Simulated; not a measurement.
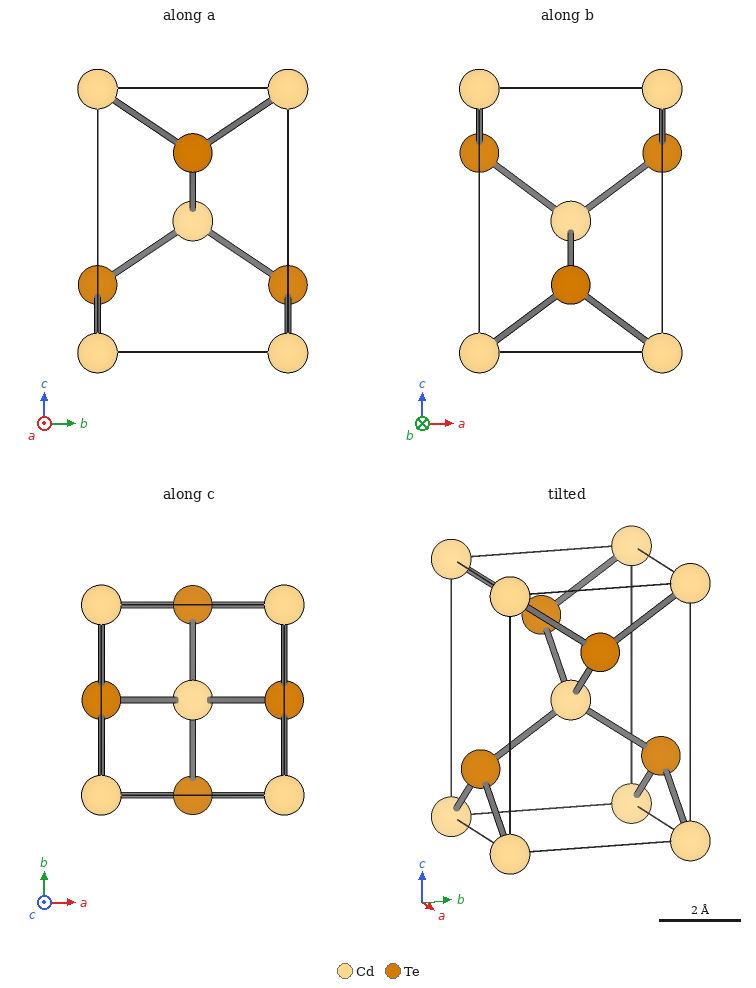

We look at a ball-and-stick model of the crystal along the a axis, along the b axis, along the c axis and slightly off an axis. The conventional unit cell is outlined; an atom on or near a face, edge or corner is repeated at each equivalent position.

Lattice parameters: a = 4.5449 Å, b = 4.7323 Å, c = 6.5599 Å, α = 90.000°, β = 90.000°, γ = 90.000°.

### Convert the drawing into a CIF in P1 with every atom of the cell, with free fractional coordinates to two decimals.

```cif
data_structure
_symmetry_space_group_name_H-M 'P 1'
_symmetry_Int_Tables_number 1
_cell_length_a 4.5449
_cell_length_b 4.7323
_cell_length_c 6.5599
_cell_angle_alpha 90.000
_cell_angle_beta 90.000
_cell_angle_gamma 90.000
_cell_volume 141.09
loop_
_atom_site_label
_atom_site_type_symbol
_atom_site_fract_x
_atom_site_fract_y
_atom_site_fract_z
_atom_site_occupancy
Cd1 Cd 0.50 0.50 0.50 1
Te1 Te 0.00 0.50 0.75 1
Cd2 Cd 0.00 0.00 0.00 1
Te2 Te 0.50 0.00 0.25 1
```

The initial geometry was a structure type filled with these elements by a generator (whether the compound takes this form wasn't checked). The cell was then strained or its atoms displaced on purpose. The program was used for an electronic-structure calculation on it.

Timing: the PBE single point behind this (2 atoms in its input) took 1.6 s (wall time) on 4 threads of Intel Xeon Platinum 8488C (Sapphire Rapids), with a peak memory of 0.49 GiB. Command: `dft run input.yaml --threads 4 --pin off --max-ram 3686MiB --backend cpu --events-out ev --progress --plain --runs-dir out`. The host was shared, and the program was a development build.
